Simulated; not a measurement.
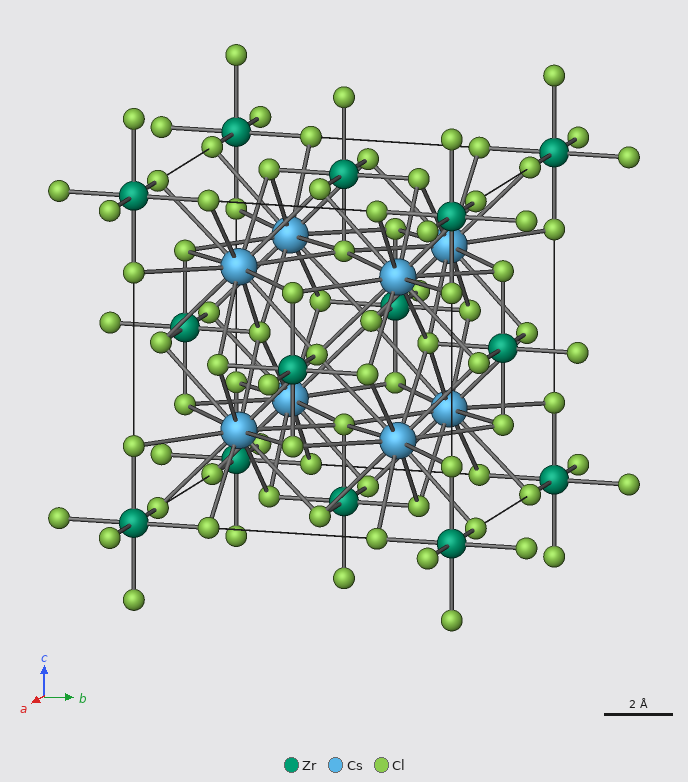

**Figure 1.** The structure (ball-and-stick view of the cell 4 times as large as that of the calculation, set on its symmetry axes, seen slightly off an axis; bonded neighbours outside the cell are drawn too).

**Run report: Cs₂ZrCl₆, single-point calculation**

The run: single-point calculation of Cs₂ZrCl₆ (Fm-3m, 9 atoms in the cell). Method and program: DFT, PBE, plane waves, PAW, no spin polarisation.

The structure is a generated one, with these elements put on the sites of a known structure type; it need not be a known phase.

## The input
```yaml
crystal:
  lattice:
    - [0.0, 4.926091, 4.926091]
    - [4.926091, 0.0, 4.926091]
    - [4.926091, 4.926091, 0.0]
  atoms:
    - { symbol: Zr, position: [0.0, 0.0, 0.0] }
    - { symbol: Cs, position: [0.25, 0.25, 0.25] }
    - { symbol: Cs, position: [0.75, 0.75, 0.75] }
    - { symbol: Cl, position: [0.765, 0.235, 0.235] }
    - { symbol: Cl, position: [0.235, 0.765, 0.235] }
    - { symbol: Cl, position: [0.235, 0.765, 0.765] }
    - { symbol: Cl, position: [0.765, 0.235, 0.765] }
    - { symbol: Cl, position: [0.235, 0.235, 0.765] }
    - { symbol: Cl, position: [0.765, 0.765, 0.235] }
  symmetry: { tolerance: 0.0003 }
kpoints:
  mp_grid: { grid: [3, 3, 3], shift: [0, 0, 0] }
magnetization:
  spin_polarized: false
scf:
  occupations: { method: fermi_dirac }
  mixing: { preconditioner: resta }
hamiltonian:
  pseudopotentials: { kind: paw }
  xc: pbe
basis:
  ecutwfc: "300 eV"
output:
  forces: true
  stress: true
  eigenvalues: true
  write_density: true
  write_potential: true
  elf: true
  volumetric_format: npy
```

Hardware: 1 thread of Intel Xeon (Sapphire Rapids), 64 GiB of memory available, shared host.

Command:
```bash
dft run input.yaml --threads 1 --pin off --max-ram 2560MiB --backend cpu --events-out ev --progress --plain --runs-dir out
```

## Output
```
Warning: basis.ecutwfc = 300 eV is below the records' recommended 420 eV, and the density's cutoff is lower with it unless basis.ecutrho_ratio is high enough to keep the records' density cutoff: compare with a run at a higher cutoff
Engine: dft, x86_64-unknown-linux-gnu
Pseudopotentials: kind: paw
Pseudopotential: Zr, paw, valence charge 12, recommended cutoff 420 eV (normal), Zr.paw
Pseudopotential: Cs, paw, valence charge 9, recommended cutoff 420 eV (normal), Cs.paw
Pseudopotential: Cl, paw, valence charge 7, recommended cutoff 420 eV (normal), Cl.paw
Functional definition: PBE
  parameter kappa = 0.804
  parameter beta = 0.06672455060314922
  exchange = pbe_x(kappa = kappa, mu = beta*pi^2/3)
  correlation = pbe_c(beta = beta)
Crystal: 9 atoms, lattice volume = 239.077 Å³
Basis set: ecut = 300 eV, 2741 PW (Γ), exchange–correlation on 80×80×80 points (8 copies of the dense FFT grid, shifted against one another)
Bands: 45, of which v1, the nominal top of the filled ones, is band 36 counted from 1 (35 counted from 0)
Symmetry: 48 space group operations
Space group: Fm-3m (ITA 225), of the structure as read, at distance tolerance 1.9e-3 Å
k-points: 4 of 27
Non-local potential: Zr, projectors of the file, l = 0: 3, l = 1: 2, l = 2: 2, l = 3: 2
Non-local potential: Cs, projectors of the file, l = 0: 3, l = 1: 2, l = 2: 2, l = 3: 2
Non-local potential: Cl, projectors of the file, l = 0: 2, l = 1: 2, l = 2: 2
PAW form: soft (Blöchl's): semilocal exchange-correlation on the pseudo side does not see the compensation charge
PAW one-centre angular grid: Zr, 590 points (default); XC on 64 Gauss nodes
PAW one-centre angular grid: Cs, 194 points (default); XC on 64 Gauss nodes
PAW one-centre angular grid: Cl, 110 points (default); XC on 64 Gauss nodes
Initial density: superposition of atomic densities (neutral atoms: chi_scale 0, normalization atom), corrected by the library's trained network
Initial wavefunctions: pseudopotential atomic-orbital guess
Functional: x = pbe(κ = 0.804, μ = 0.2195149727645171), c = pbe(β = 0.06672455060314922)
SCF iter   1: F=—  HF=-22018.606464 eV  |F-HF|=—  |Δ(HF+E_count)|=         —  Δρ=1.36e-3  dr2=1.51e-3  ethr=1.77e-3  ⟨swp⟩=9.5  Hψ=902  notcnv=0
preconditioner: resta → Resta (q_TF=auto, 2.234 Å⁻¹)  ε∞=3.5, the Penn estimate 3.513260798881168  [insulator: Δε(μ)=4.023 eV  Ē_g=12.119 eV  σ=0.100 eV  W_gap=1.00  ℏωp=19.2 eV]
SCF iter   2: F=—  HF=-22018.603362 eV  |F-HF|=—  |Δ(HF+E_count)|=   3.10e-3  Δρ=6.99e-4  dr2=2.95e-4  ethr=2.10e-6  ⟨swp⟩=2.2  Hψ=361  notcnv=0
SCF iter   3: F=—  HF=-22018.603771 eV  |F-HF|=—  |Δ(HF+E_count)|=   4.09e-4  Δρ=1.23e-4  dr2=1.79e-5  ethr=4.09e-7  ⟨swp⟩=2.0  Hψ=248  notcnv=0
SCF iter   4: F=—  HF=-22018.603755 eV  |F-HF|=—  |Δ(HF+E_count)|=   1.64e-5  Δρ=3.21e-5  dr2=7.23e-6  ethr=2.49e-8  ⟨swp⟩=2.0  Hψ=293  notcnv=0
SCF iter   5: F=—  HF=-22018.603754 eV  |F-HF|=—  |Δ(HF+E_count)|=   3.16e-7  Δρ=1.10e-5  dr2=6.85e-7  ethr=1.00e-8  ⟨swp⟩=2.0  Hψ=243  notcnv=0
SCF iter   6: F=-22018.603755 eV  HF=-22018.603755 eV  |F-HF|=2.26e-8  |Δ(HF+E_count)|=   7.20e-7  Δρ=3.50e-6  dr2=7.68e-8  ethr=1.39e-10  ⟨swp⟩=14.2  Hψ=1315  notcnv=0
SCF 1 converged in 6 iterations: F = -22018.603755 eV  dr2 = 7.68e-8
  greatest PAW one-centre occupation: 0.999 electrons in one spin orbital (limit 2), on the Zr atom at site 0 (counted from 0), in its partial waves of l = 0
```

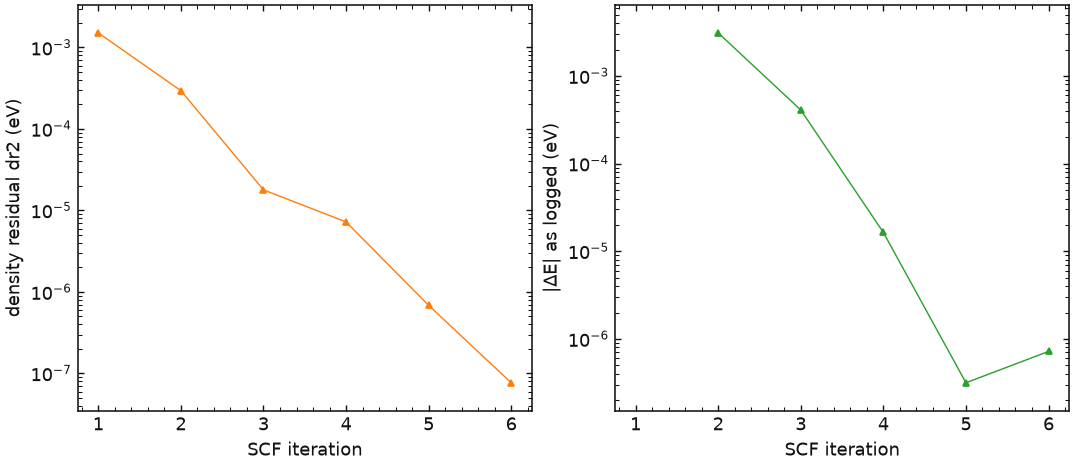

**Figure 2.** Convergence of the self-consistent field: density residual dr2 and size of the energy change against the SCF iteration. The residual falls at every step.

```
SCF converged after 6 iterations
Free energy (F): -22018.603755 eV
Harris-Foulkes:  -22018.603755 eV  (|F-HF|=2.26e-8)
Internal energy: -22018.603755 eV  (E = F + TS)
E sigma→0 (E₀):  -22018.603755 eV
Fermi energy:    5.955043 eV
--- Per-component energies (eV) ---
  E_band       = -315.830670
  E_kinetic    = 1610.685677
  E_local      = -3169.418554  (includes V_loc(G=0)·N_el)
  E_nonlocal   = 309.479406
  E_hartree    = 1113.331197
  E_xc         = -1164.533386
  E_vxc        = -1191.201017  (∫ρ·V_xc dr)
  E_paw        = -17042.892371  (= ΣΔE_a)
  E_vpaw       = -102.035363  (= ΣTr[D̂ρ^β])
  E_aug_tail   = 0.003273  (compensation charges beyond the density's cutoff)
  E_ewald      = -3675.258997
  E_smearing   = -0.000000  (= −TS)
  E_closure    = -0.000000  (closes the sum)
  Σ components = -22018.603755   (vs F -22018.603755, Δ=0.00e0)
--- Forces (eV/Å), atoms counted from 1 ---
  atom   1  Zr    -0.00000000     0.00000000    -0.00000000
  atom   2  Cs     0.00000000     0.00000000     0.00000000
  atom   3  Cs     0.00000000     0.00000000     0.00000000
  atom   4  Cl     2.66272116    -0.00000000     0.00000000
  atom   5  Cl     0.00000000     2.66272116     0.00000000
  atom   6  Cl    -2.66272116     0.00000000     0.00000000
  atom   7  Cl    -0.00000000    -2.66272116     0.00000000
  atom   8  Cl    -0.00000000    -0.00000000     2.66272116
  atom   9  Cl     0.00000000    -0.00000000    -2.66272116
  max |Σ_I F_I| component: 8.88e-16 eV/Å
--- Stress (GPa, compression-positive) ---
       12.076912      -0.000000      -0.000000
        0.000000      12.076912       0.000000
        0.000000       0.000000      12.076912
  P = ⅓ Tr σ = 12.0769 GPa (120.769 kbar)
--- Band table (eV) ---
  k-point 0: bands = ["-43.2025", "-21.5012", "-21.5012", "-21.5012", "-14.7077", "-14.6529", "-9.7688", "-9.1796", "-9.1796", "-8.9143", "-8.9143", "-8.9143", "-2.0698", "-2.0698", "-2.0698", "-1.7183", "-1.7183", "-1.7183", "0.6187", "1.5367", "1.5367", "1.7751", "1.7751", "1.7751", "2.1436", "2.1436", "2.1436", "2.9962", "2.9962", "2.9962", "3.7999", "3.7999", "3.7999", "3.9082", "3.9082", "3.9082", "8.0226", "8.0226", "8.0226", "10.1918", "10.1918", "10.6211", "11.3470", "11.3470", "11.3470"]
  k-point 1: bands = ["-43.2029", "-21.5016", "-21.5014", "-21.5014", "-14.6899", "-14.6630", "-9.7302", "-9.2283", "-9.2283", "-9.0339", "-8.8687", "-8.8687", "-1.9123", "-1.9123", "-1.7186", "-1.7186", "-1.6933", "-1.5318", "0.9089", "1.3206", "1.3206", "1.3970", "1.6685", "1.6685", "1.7492", "2.4260", "2.4260", "2.7819", "2.7819", "3.0319", "3.1357", "3.6241", "3.6241", "3.7261", "3.7604", "3.7604", "8.1657", "8.2459", "8.2459", "11.0755", "11.0755", "11.4677", "11.7131", "11.7131", "11.7266"]
  k-point 2: bands = ["-43.2029", "-21.5015", "-21.5015", "-21.5015", "-14.6881", "-14.6621", "-9.7264", "-9.3071", "-9.1720", "-8.9378", "-8.9378", "-8.9058", "-1.8250", "-1.8250", "-1.6656", "-1.6401", "-1.6401", "-1.5810", "0.8554", "1.1682", "1.2774", "1.5313", "1.6248", "1.6248", "2.0647", "2.0647", "2.3035", "2.7724", "2.9698", "2.9698", "3.1337", "3.4044", "3.4044", "3.6226", "3.6226", "3.8882", "7.9493", "8.5026", "8.5026", "10.8564", "11.3006", "11.3190", "11.9653", "12.0625", "12.1765"]
  k-point 3: bands = ["-43.2030", "-21.5015", "-21.5015", "-21.5015", "-14.6740", "-14.6736", "-9.7034", "-9.3207", "-9.2269", "-8.9620", "-8.9242", "-8.8779", "-1.7400", "-1.7240", "-1.6655", "-1.6046", "-1.5682", "-1.5463", "0.9547", "1.1322", "1.2960", "1.3071", "1.3850", "1.5913", "2.0635", "2.1917", "2.3735", "2.7663", "2.8252", "3.0323", "3.1527", "3.1538", "3.4666", "3.4759", "3.6102", "3.6979", "8.1748", "8.4385", "8.5014", "11.0438", "11.7556", "11.9196", "12.0141", "12.2456", "12.5080"]
```

## File rho_z.tsv
```
# z_ang	rho[e/angstrom^3]
# format = dft-planar-average/11
# lattice	0.000000000	4.926091000	4.926091000
# lattice	4.926091000	0.000000000	4.926091000
# lattice	4.926091000	4.926091000	0.000000000
# sites	9
# site	40	0.000000000	0.000000000	0.000000000
# site	55	2.463045500	2.463045500	2.463045500
# site	55	7.389136500	7.389136500	7.389136500
# site	17	2.315262770	4.926091000	4.926091000
# site	17	4.926091000	2.315262770	4.926091000
# site	17	7.536919230	4.926091000	4.926091000
# site	17	4.926091000	7.536919230	4.926091000
# site	17	4.926091000	4.926091000	2.315262770
# site	17	4.926091000	4.926091000	7.536919230
0.000000	2.627097e-1
0.174164	2.672489e-1
0.348327	2.784790e-1
0.522491	2.947043e-1
0.696654	3.219007e-1
0.870818	3.657809e-1
1.044982	4.161445e-1
1.219145	4.511764e-1
1.393309	4.606122e-1
1.567473	4.550323e-1
1.741636	4.492596e-1
1.915800	4.426065e-1
2.089963	4.188421e-1
2.264127	3.656553e-1
2.438291	2.908392e-1
2.612454	2.143731e-1
2.786618	1.501457e-1
2.960781	1.022180e-1
3.134945	7.043083e-2
3.309109	5.278986e-2
3.483272	4.715409e-2
3.657436	5.278986e-2
3.831600	7.043083e-2
4.005763	1.022180e-1
4.179927	1.501457e-1
4.354090	2.143731e-1
4.528254	2.908392e-1
4.702418	3.656553e-1
4.876581	4.188421e-1
5.050745	4.426065e-1
5.224909	4.492596e-1
5.399072	4.550323e-1
5.573236	4.606122e-1
5.747399	4.511764e-1
5.921563	4.161445e-1
6.095727	3.657809e-1
6.269890	3.219007e-1
6.444054	2.947043e-1
6.618217	2.784790e-1
6.792381	2.672489e-1
```

## File v_z.tsv
```
# z_ang	v_es[eV]	v_tot[eV]
# format = dft-planar-average/11
# xc	pbe
# density_cutoff_ev	1200
# datasets	Zr=:simpson_from_first_knot:soft	Cs=:simpson_from_first_knot:soft	Cl=:simpson_from_first_knot:soft
# lattice	0.000000000	4.926091000	4.926091000
# lattice	4.926091000	0.000000000	4.926091000
# lattice	4.926091000	4.926091000	0.000000000
# sites	9
# site	40	0.000000000	0.000000000	0.000000000
# site	55	2.463045500	2.463045500	2.463045500
# site	55	7.389136500	7.389136500	7.389136500
# site	17	2.315262770	4.926091000	4.926091000
# site	17	4.926091000	2.315262770	4.926091000
# site	17	7.536919230	4.926091000	4.926091000
# site	17	4.926091000	7.536919230	4.926091000
# site	17	4.926091000	4.926091000	2.315262770
# site	17	4.926091000	4.926091000	7.536919230
0.000000	4.297451e0	-3.353876e0
0.174164	4.331426e0	-3.439722e0
0.348327	4.357190e0	-3.756314e0
0.522491	4.210807e0	-4.404439e0
0.696654	3.633502e0	-5.558407e0
0.870818	2.547840e0	-7.236791e0
1.044982	1.242760e0	-9.115925e0
1.219145	5.367926e-2	-1.082599e1
1.393309	-7.846989e-1	-1.207161e1
1.567473	-1.143364e0	-1.264274e1
1.741636	-9.405680e-1	-1.240107e1
1.915800	-1.637073e-1	-1.132473e1
2.089963	1.134582e0	-9.498269e0
2.264127	2.850242e0	-7.080152e0
2.438291	4.764379e0	-4.334179e0
2.612454	6.508676e0	-1.685046e0
2.786618	7.794495e0	4.855464e-1
2.960781	8.692409e0	2.198973e0
3.134945	9.282311e0	3.499860e0
3.309109	9.578877e0	4.277924e0
3.483272	9.667954e0	4.528732e0
3.657436	9.578877e0	4.277924e0
3.831600	9.282311e0	3.499860e0
4.005763	8.692409e0	2.198973e0
4.179927	7.794495e0	4.855464e-1
4.354090	6.508676e0	-1.685046e0
4.528254	4.764379e0	-4.334179e0
4.702418	2.850242e0	-7.080152e0
4.876581	1.134582e0	-9.498269e0
5.050745	-1.637073e-1	-1.132473e1
5.224909	-9.405680e-1	-1.240107e1
5.399072	-1.143364e0	-1.264274e1
5.573236	-7.846989e-1	-1.207161e1
5.747399	5.367926e-2	-1.082599e1
5.921563	1.242760e0	-9.115925e0
6.095727	2.547840e0	-7.236791e0
6.269890	3.633502e0	-5.558407e0
6.444054	4.210807e0	-4.404439e0
6.618217	4.357190e0	-3.756314e0
6.792381	4.331426e0	-3.439722e0
```

## Key numbers

- outcome: converged
- space group (tolerance 0.01 Å): Fm-3m (225)
- electrons treated: 72
- free energy: −22018.6038 eV
- Fermi energy: 5.955 eV
- gap on the k-point mesh: 4.04 eV
- pressure: 12.08 GPa
- largest force (length of the vector): 2.663 eV/Å
- wall time: 2 s
- peak memory: 0.46 GiB

## Notes

Settings chosen away from the usual ones: basis.ecutwfc set to 300 eV (from 420); scf.mixing.preconditioner set to resta. These settings are looser than, or depart from, a standard set-up, so the numbers are not reference values for this system. The program warns: the cutoff is below the recommended one.
